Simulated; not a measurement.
**What a change does: single-point calculation on CsAuBr$_{3}$**

System: CsAuBr$_{3}$ (I4/mmm, 10 atoms in the cell).
Method of run A: DFT with PBE, PAW plane waves, no spin polarisation.

The structure is a generated one, with these elements put on the sites of a known structure type; it need not be a known phase. Text and figures count atoms from 1; the logs count them from 0 in places.

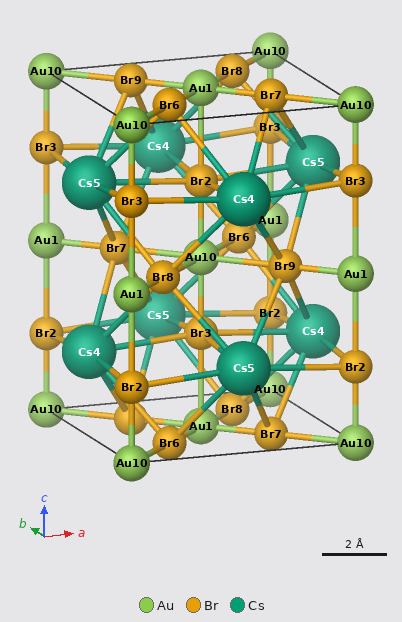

**Figure 1.** The structure as given in the input (ball-and-stick view of the cell 2 times as large as that of the calculation, set on its symmetry axes, seen slightly off an axis; atoms are numbered from 1 in the order of the input).

**Input file, run A**
```yaml
crystal:
  lattice:
    - [0.0, 7.497974, 0.0]
    - [7.497974, 0.0, 0.0]
    - [3.748987, 3.748987, -5.452142]
  atoms:
    - { symbol: Au, position: [0.5, 0.5, 0.0] }
    - { symbol: Br, position: [0.225, 0.225, 0.55] }
    - { symbol: Br, position: [0.775, 0.775, 0.45] }
    - { symbol: Cs, position: [0.75, 0.25, 0.5] }
    - { symbol: Cs, position: [0.25, 0.75, 0.5] }
    - { symbol: Br, position: [0.273, 0.273, 0.0] }
    - { symbol: Br, position: [0.273, 0.727, 0.0] }
    - { symbol: Br, position: [0.727, 0.727, 0.0] }
    - { symbol: Br, position: [0.727, 0.273, 0.0] }
    - { symbol: Au, position: [0.0, 0.0, 0.0] }
  symmetry: { tolerance: 0.0003 }
kpoints:
  mp_grid: { grid: [4, 4, 4], shift: [0, 0, 0] }
magnetization:
  spin_polarized: false
scf:
  occupations: { method: fermi_dirac }
hamiltonian:
  pseudopotentials: { kind: paw }
  xc: pbe
basis:
  ecutwfc: 420
output:
  forces: true
  stress: true
  eigenvalues: true
```

Command:
```bash
dft run input.yaml --threads 1 --pin off --max-ram 2560MiB --backend cpu --events-out ev --progress --plain --runs-dir out
```

Hardware: 1 thread of Intel Xeon @ 2.50GHz (Skylake/Cascade Lake), 16 GiB of memory available, shared host.

**Output, shortened to warnings, some set-up lines, iterations and results (run A)**
```
Basis set: ecut = 420 eV, 5995 PW (Γ), exchange–correlation on 108×108×108 points (8 copies of the dense FFT grid, shifted against one another)
Symmetry: 16 space group operations
k-points: 13 of 64
Initial density: superposition of atomic densities (neutral atoms: chi_scale 0, normalization atom), corrected by the library's trained network
[...]
SCF iter   1: F=—  HF=-54347.593630 eV  |F-HF|=—  |Δ(HF+E_count)|=         —  Δρ=1.29e-3  dr2=3.59e-3  ethr=1.77e-3  ⟨swp⟩=10.5  Hψ=3826  notcnv=0  defer=14
SCF iter   2: F=—  HF=-54347.597645 eV  |F-HF|=—  |Δ(HF+E_count)|=   4.01e-3  Δρ=6.00e-4  dr2=1.11e-3  ethr=3.67e-6  ⟨swp⟩=2.8  Hψ=1826  notcnv=0  defer=20
SCF iter   3: F=—  HF=-54347.597781 eV  |F-HF|=—  |Δ(HF+E_count)|=   1.36e-4  Δρ=3.40e-4  dr2=1.83e-4  ethr=1.13e-6  ⟨swp⟩=2.0  Hψ=1049  notcnv=0  defer=12
SCF iter   4: F=—  HF=-54347.598049 eV  |F-HF|=—  |Δ(HF+E_count)|=   2.68e-4  Δρ=7.93e-5  dr2=2.00e-5  ethr=1.86e-7  ⟨swp⟩=2.0  Hψ=1234  notcnv=0  defer=12
SCF iter   5: F=—  HF=-54347.597930 eV  |F-HF|=—  |Δ(HF+E_count)|=   1.19e-4  Δρ=3.24e-5  dr2=4.09e-6  ethr=2.04e-8  ⟨swp⟩=2.0  Hψ=1298  notcnv=0  defer=12
SCF iter   6: F=—  HF=-54347.597930 eV  |F-HF|=—  |Δ(HF+E_count)|=   6.98e-7  Δρ=1.17e-5  dr2=6.38e-7  ethr=4.17e-9  ⟨swp⟩=2.0  Hψ=1016  notcnv=0  defer=12
SCF iter   7: F=-54347.597931 eV  HF=-54347.597930 eV  |F-HF|=9.73e-9  |Δ(HF+E_count)|=   2.37e-7  Δρ=2.90e-6  dr2=3.79e-8  ethr=1.02e-10  ⟨swp⟩=11.7  Hψ=3866  notcnv=0
SCF 1 converged in 7 iterations: F = -54347.597931 eV  dr2 = 3.79e-8
SCF converged after 7 iterations
Free energy (F): -54347.597931 eV
Harris-Foulkes:  -54347.597930 eV  (|F-HF|=9.73e-9)
Internal energy: -54347.588382 eV  (E = F + TS)
E sigma→0 (E₀):  -54347.593156 eV
Entropy (-TS):   -0.009548 eV (-0.955 meV/atom)
Fermi energy:    6.005913 eV
--- Per-component energies (eV) ---
  E_band       = -1041.096556
  E_kinetic    = 2302.580463
  E_local      = -9199.909155  (includes V_loc(G=0)·N_el)
  E_nonlocal   = 631.792990
  E_hartree    = 3743.997662
  E_xc         = -2394.097448
  E_vxc        = -1428.323181  (∫ρ·V_xc dr)
  E_paw        = -43027.773564  (= ΣΔE_a)
  E_vpaw       = -835.230305  (= ΣTr[D̂ρ^β])
  E_aug_tail   = 0.002772  (compensation charges beyond the density's cutoff)
  E_ewald      = -6404.182102
  E_smearing   = -0.009548  (= −TS)
  E_closure    = 0.000000  (closes the sum)
  Σ components = -54347.597931   (vs F -54347.597931, Δ=0.00e0)
--- Forces (eV/Å), atoms counted from 1 ---
  atom   1  Au     0.00000000    -0.00000000    -0.00000000
  atom   2  Br    -0.00000000     0.00000000    -0.22355122
  atom   3  Br     0.00000000     0.00000000     0.22355122
  atom   4  Cs    -0.00000000     0.00000000     0.00000000
  atom   5  Cs     0.00000000    -0.00000000    -0.00000000
  atom   6  Br    -0.79087208    -0.79087208     0.00000000
  atom   7  Br     0.79087208    -0.79087208    -0.00000000
  atom   8  Br     0.79087208     0.79087208    -0.00000000
  atom   9  Br    -0.79087208     0.79087208     0.00000000
  atom  10  Au    -0.00000000     0.00000000     0.00000000
  max |Σ_I F_I| component: 1.11e-16 eV/Å
--- Stress (GPa, compression-positive) ---
        6.092273      -0.000000       0.000000
       -0.000000       6.092273       0.000000
        0.000000       0.000000       4.030333
  P = ⅓ Tr σ = 5.4050 GPa (54.050 kbar)
```

For run B the input was changed thus:
```diff
-  occupations: { method: fermi_dirac }
+  occupations: { method: fermi_dirac, width: 0.01 }
+  eigensolver: { kind: davidson }
+  initial_density: { chi_scale: 0.1 }
+  precision: f64
```

What does this change do to the results?

The energy of run B (smearing taken to zero) is 0.26 meV per atom lower, which comes mainly from the change of smearing; a solver setting shouldn't move a converged energy. The SCF takes 9 iterations against 7. On the same kind of shared host run B took about 2.2 times as long. The two runs start from different initial densities, which also moves the count.

**Output, shortened to warnings, some set-up lines, iterations and results (run B)**
```
Basis set: ecut = 420 eV, 5995 PW (Γ), exchange–correlation on 108×108×108 points (8 copies of the dense FFT grid, shifted against one another)
Symmetry: 16 space group operations
k-points: 13 of 64
Initial density: superposition of atomic densities (chi_scale 0.1, normalization cell, long waves kept (reshape's long-wave potential 0.00 eV rms))
[...]
SCF iter   1: F=—  HF=-54353.721125 eV  |F-HF|=—  |Δ(HF+E_count)|=         —  Δρ=5.20e-2  dr2=1.85e1  ethr=1.00e-1  ⟨swp⟩=7.5  Hψ=2357  notcnv=0
SCF iter   2: F=—  HF=-54349.731364 eV  |F-HF|=—  |Δ(HF+E_count)|=    3.99e0  Δρ=2.31e-2  dr2=5.40e0  ethr=1.89e-2  ⟨swp⟩=7.1  Hψ=1769  notcnv=0  defer=8
SCF iter   3: F=—  HF=-54347.789832 eV  |F-HF|=—  |Δ(HF+E_count)|=    1.94e0  Δρ=6.06e-3  dr2=4.41e-1  ethr=4.45e-4  ⟨swp⟩=6.1  Hψ=3882  notcnv=0  defer=7
SCF iter   4: F=—  HF=-54347.600940 eV  |F-HF|=—  |Δ(HF+E_count)|=   1.89e-1  Δρ=2.12e-3  dr2=3.35e-2  ethr=4.45e-4  ⟨swp⟩=7.3  Hψ=2163  notcnv=0  defer=11
SCF iter   5: F=—  HF=-54347.594732 eV  |F-HF|=—  |Δ(HF+E_count)|=   6.21e-3  Δρ=4.93e-4  dr2=9.95e-4  ethr=3.41e-5  ⟨swp⟩=5.8  Hψ=1940  notcnv=0  defer=12
SCF iter   6: F=—  HF=-54347.595674 eV  |F-HF|=—  |Δ(HF+E_count)|=   9.42e-4  Δρ=1.12e-4  dr2=3.91e-5  ethr=1.02e-6  ⟨swp⟩=5.4  Hψ=2071  notcnv=0  defer=4
SCF iter   7: F=—  HF=-54347.595730 eV  |F-HF|=—  |Δ(HF+E_count)|=   5.57e-5  Δρ=3.33e-5  dr2=3.69e-6  ethr=3.99e-8  ⟨swp⟩=4.1  Hψ=2026  notcnv=0  defer=1
SCF iter   8: F=—  HF=-54347.595735 eV  |F-HF|=—  |Δ(HF+E_count)|=   4.87e-6  Δρ=1.25e-5  dr2=5.23e-7  ethr=3.76e-9  ⟨swp⟩=3.5  Hψ=1808  notcnv=0
SCF iter   9: F=-54347.595735 eV  HF=-54347.595735 eV  |F-HF|=9.36e-8  |Δ(HF+E_count)|=   4.37e-7  Δρ=3.33e-6  dr2=6.17e-8  ethr=5.34e-10  ⟨swp⟩=3.2  Hψ=1736  notcnv=0
SCF 1 converged in 9 iterations: F = -54347.595735 eV  dr2 = 6.17e-8
  Residual-converged pass: ⟨swp⟩=4.0  Hψ=2021  notcnv=0  max |occ|·‖R‖ = 6.6e-6 eV (tolerance 6.7e-6 eV)  dr2=6.33e-8  dr2_onsite=2.41e-9  max |Δocc| = 4.7e-19
SCF converged after 9 iterations
Free energy (F): -54347.595735 eV
Harris-Foulkes:  -54347.595735 eV  (|F-HF|=9.36e-8)
Internal energy: -54347.595735 eV  (E = F + TS)
E sigma→0 (E₀):  -54347.595735 eV
Fermi energy:    6.010910 eV
--- Per-component energies (eV) ---
  E_band       = -1041.062582
  E_kinetic    = 2302.577248
  E_local      = -9199.921738  (includes V_loc(G=0)·N_el)
  E_nonlocal   = 631.774713
  E_hartree    = 3744.023477
  E_xc         = -2394.102799
  E_vxc        = -1428.330624  (∫ρ·V_xc dr)
  E_paw        = -43027.767306  (= ΣΔE_a)
  E_vpaw       = -835.225505  (= ΣTr[D̂ρ^β])
  E_aug_tail   = 0.002772  (compensation charges beyond the density's cutoff)
  E_ewald      = -6404.182102
  E_smearing   = -0.000000  (= −TS)
  E_closure    = 0.000000  (closes the sum)
  Σ components = -54347.595735   (vs F -54347.595735, Δ=0.00e0)
--- Forces (eV/Å), atoms counted from 1 ---
  atom   1  Au     0.00000000    -0.00000000    -0.00000000
  atom   2  Br    -0.00000000    -0.00000000    -0.22685235
  atom   3  Br     0.00000000    -0.00000000     0.22685235
  atom   4  Cs    -0.00000000     0.00000000     0.00000000
  atom   5  Cs     0.00000000     0.00000000    -0.00000000
  atom   6  Br    -0.77928431    -0.77928431     0.00000000
  atom   7  Br     0.77928431    -0.77928431    -0.00000000
  atom   8  Br     0.77928431     0.77928431    -0.00000000
  atom   9  Br    -0.77928431     0.77928431     0.00000000
  atom  10  Au    -0.00000000     0.00000000     0.00000000
  max |Σ_I F_I| component: 2.22e-16 eV/Å
--- Stress (GPa, compression-positive) ---
        6.081515      -0.000000       0.000000
       -0.000000       6.081515       0.000000
        0.000000       0.000000       4.040966
  P = ⅓ Tr σ = 5.4013 GPa (54.013 kbar)
```

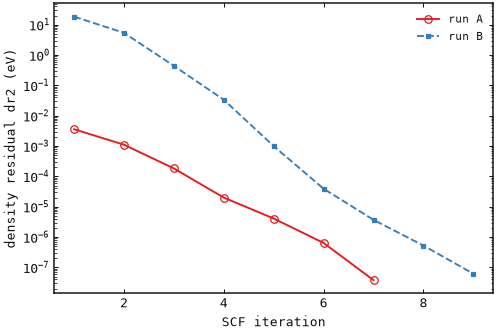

**Figure 2.** Convergence of the two runs: density residual dr2 against the SCF iteration. Run A takes 7 iterations in all, and run B takes 9.

**The two runs side by side**

| quantity | run A | run B |
| --- | --- | --- |
| outcome | converged | converged |
| free energy per atom (eV) | −5434.7598 | −5434.7596 |
| energy per atom, smearing taken to zero (eV) | −5434.7593 | −5434.7596 |
| pressure (GPa) | 5.40 | 5.40 |
| largest force (eV/Å) | 1.118 | 1.102 |
| SCF iterations | 7 | 9 |
| irreducible k-points | 13 | 13 |
| plane waves at Γ | 5995 | 5995 |
| gap on the mesh (eV) | – | 0.60 |
| wall time (shared host) | 15 s | 33 s |

For both runs: Spin–orbit coupling is left out, which matters for Au. The cell is under a pressure of 5.4 GPa at this level, so it is not at its volume of zero pressure.
